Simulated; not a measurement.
Input of the run:

```
crystal:
  lattice:
    - [3.2955109363, 0.0, 0.0]
    - [-1.6477554682, 2.8539961893, 0.0]
    - [0.0, 0.0, 3.8583232302]
  atoms:
    - { symbol: "Y", position: [0.0, 0.0, 0.0] }
    - { symbol: B, position: [0.3333333333, 0.6666666667, 0.5] }
    - { symbol: B, position: [0.6666666667, 0.3333333333, 0.5] }
basis:
  ecutwfc: 420
  ecutrho_ratio: 4
kpoints:
  mp_grid: { grid: [12, 12, 10] }
  band_path:
    path:
      - [[0.0, 0.0, 0.0], [0.5, 0.0, 0.0], [0.33333333, 0.33333333, 0.0], [0.0, 0.0, 0.0], [0.0, 0.0, 0.5], [0.5, 0.0, 0.5], [0.33333333, 0.33333333, 0.5], [0.0, 0.0, 0.5]]
      - [[0.5, 0.0, 0.5], [0.5, 0.0, 0.0]]
      - [[0.33333333, 0.33333333, 0.5], [0.33333333, 0.33333333, 0.0]]
    npoints: 14
hamiltonian:
  xc: pbe
scf:
  occupations: { method: gaussian, width: 0.05 }
  n_extra_bands: 12
output:
  forces: true
  stress: true
  eigenvalues: true
  populations: true
  dos: { projected: true, de: 0.02, nscf_kmesh: { grid: [18, 18, 15] } }
  bader: true
  write_density: true
  write_potential: true
  elf: true
  volumetric_format: npy
```

Launched with:
```bash
dft run input.yaml --threads 2 --pin off --max-ram 2662MiB --backend cpu --events-out ev --progress --plain --runs-dir out
```

Predict the main features of the band structure and density of states. The path is Γ–M–K–Γ–A–L–H–A|L–M|H–K.

A metal: 3 bands cross the Fermi level along this path. Bands cross the Fermi level on Γ–M, M–K, K–Γ, Γ–A, A–L and H–A, and not on L–H, L–M and H–K. At A the nearest levels lie 4.97 eV below and 0.39 eV above the Fermi level. The density of states at the Fermi level is about 1 per eV and cell (mean within 0.25 eV), or 0.34 per atom.

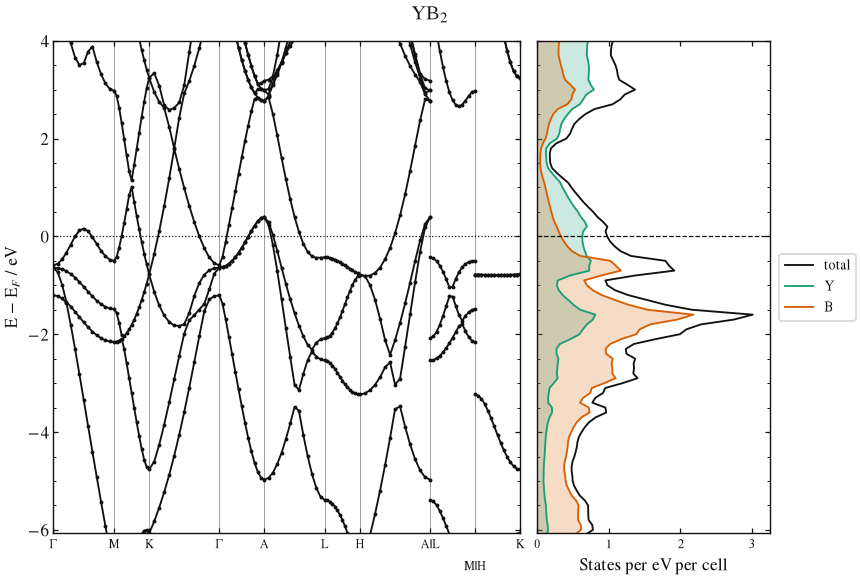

Band structure and density of states. Energies are counted from the Fermi level. The partial curves are projected on Löwdin-orthogonalised atomic shells.

The PBE single point behind this (3 atoms in its input) took 16 s on 2 threads of Arm Neoverse V1, with a peak memory of 0.38 GiB. The host was shared with other jobs. The program was a development build.
